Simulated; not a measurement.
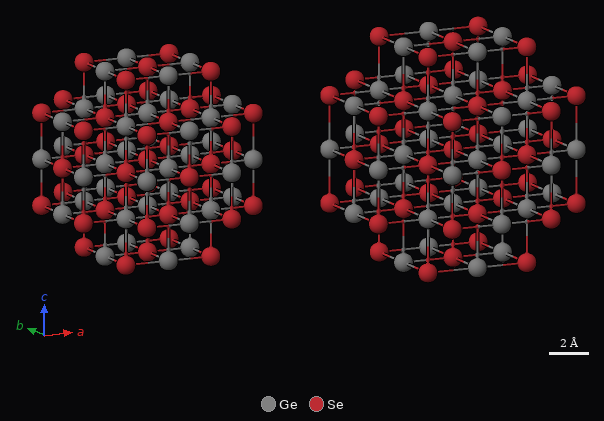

Two geometries of a crystal of GeSe (a generated structure, set up in Fm-3m), drawn at one scale. One is the start of a relaxation, the other its converged end. Style: ball-and-stick. Shown: the conventional cell (4 times the calculation's cell), from a free direction. Lengths and directions refer to the drawn axes.

Theory: DFT, PBE, PAW with the program's default frozen-core files, scalar-relativistic. Settings: plane-wave cutoff 420 eV; k-point mesh 12 × 12 × 12; occupations fermi dirac; smearing width 0.08 eV; no spin polarisation; cell and atoms relaxed; force threshold 0.005 eV/Å; at most 80 steps.

**Which one is relaxed?**

The right one is the relaxed one. Case: cell and atoms relaxed from a first guess. The atoms keep their places relative to the cell (all moves are under 0.005 Å). The drawn cell changes as follows: a = b = c 4.860 → 5.663 Å (+16.5 %); the volume changes by +58.2 %. Near-neighbour distances that change, for instance: Ge–Se 2.430 → 2.831 Å. The space group stays Fm-3m (No. 225). After 7 accepted moves (9 points after the start) the energy has fallen by 2.370 eV per cell of the calculation. All forces vanish by symmetry, so only the cell relaxes. Pressure: 66.83 GPa at the start and 0.02 GPa at the end. The SCF was repeated twice at an unchanged geometry on a basis and grid sized afresh for the cell, which shifted the energy by 59.1 meV per cell of the calculation at most.

Cost: the run behind this (2 atoms in its input) took 33 s on one thread (processor not recorded). Command: `dft run input.yaml --threads 1 --pin off --max-ram 2048MiB --backend cpu --events-out ev --progress --plain --runs-dir out`. The program was a development build.
